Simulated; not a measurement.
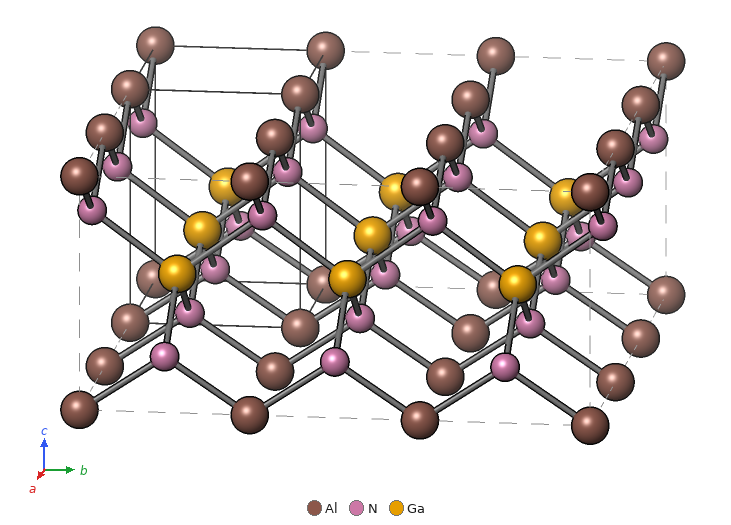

A ball-and-stick rendering, viewed from a general direction. A 3×3×1 array of cells is drawn; the simulation cell has the solid edges.

Input used:
```yaml
crystal:
  lattice:
    - [3.1384692123, -0.0434677986, 0.0]
    - [-0.0434677986, 3.1384692123, 0.0]
    - [0.0, 0.0, 4.4227207168]
  atoms:
    - { symbol: Al, position: [0.0, 0.0, 0.0] }
    - { symbol: "N", position: [0.0, 0.5, 0.2390927583] }
    - { symbol: Ga, position: [0.5, 0.5, 0.5] }
    - { symbol: "N", position: [0.5, 0.0, 0.7609072417] }
kpoints:
  mp_grid: { grid: [8, 8, 6] }
  band_path:
    path:
      - [0.0, 0.0, 0.0]
      - [0.0, 0.5, 0.0]
      - [0.5, 0.5, 0.0]
      - [0.0, 0.0, 0.5]
      - [0.0, 0.5, 0.5]
      - [0.5, 0.5, 0.5]
    npoints: 1
hamiltonian:
  xc: r2scan
scf:
  occupations: { method: fixed }
  n_extra_bands: 5
output:
  forces: true
  stress: true
  eigenvalues: true
  write_density: true
  write_potential: true
  elf: true
  volumetric_format: npy
```
Run as:
```sh
dft run input.yaml --threads 4 --pin off --max-ram 3686MiB --backend cpu --events-out ev --progress --plain --runs-dir out
```

Results below were computed with DFT, r2SCAN, plane waves, PAW; the settings were wavefunction cutoff 500 eV, an 8×8×6 mesh of k-points, no spin polarisation.

### Metal or not?

An insulator at this level, with a gap of 3.31 eV, direct.

### Under what pressure is the structure?

The computed pressure is 0.0 GPa, close to zero. The stress isn't hydrostatic: its largest component is 2.0 GPa in size.

Its origin is a structure type filled with these elements by a generator (whether the compound takes this form wasn't checked). The cell was then strained or its atoms displaced on purpose. It was run through an electronic-structure code as a DFT input.

The r2SCAN single point behind this (4 atoms in its input) took 3.8 s (wall time) on 4 threads (processor not recorded). The program was a development build.
